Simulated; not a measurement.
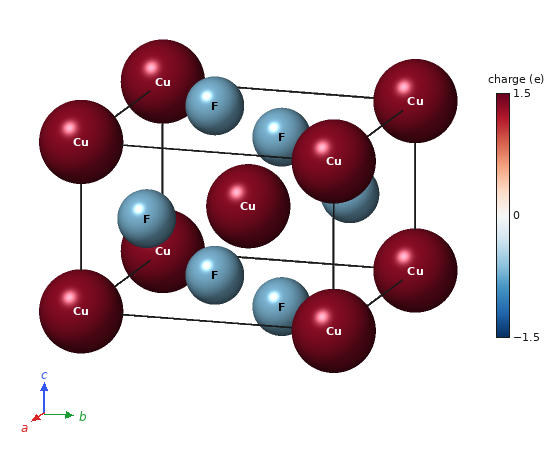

A spheres-only rendering, viewed slightly off an axis. The simulation cell is outlined; an atom on or near a face, edge or corner is repeated at each equivalent position. The atoms of this CuF₂ cell are coloured by their Bader charge.

Electronic-structure method: unnamed code, DFT, PAW plane waves, PBE. Parameters: a plane-wave cutoff of 420 eV, a 5×5×8 sampling of the Brillouin zone, Gaussian smearing of 0.059 eV, collinear spins. The state is ferromagnetic.

> Which element is the most positive, and which the most negative?

Most positive: Cu; most negative: F. Charges: about Cu +1.3 e; F -0.7 e.

What is drawn is a generated cell, made by putting these elements into a known structure type (the compound may or may not exist in this form); it hasn't been relaxed. It went into a calculation with the program.

At this level of theory the cell isn't at rest (compressed, at 4 GPa), so its distances can differ from those at equilibrium, the more so the softer the solid, and its magnetic state may change on relaxation.

Time and hardware: the run behind this (6 atoms in its input) took 48 s (wall time) on one thread (processor not recorded). The program was a development build.
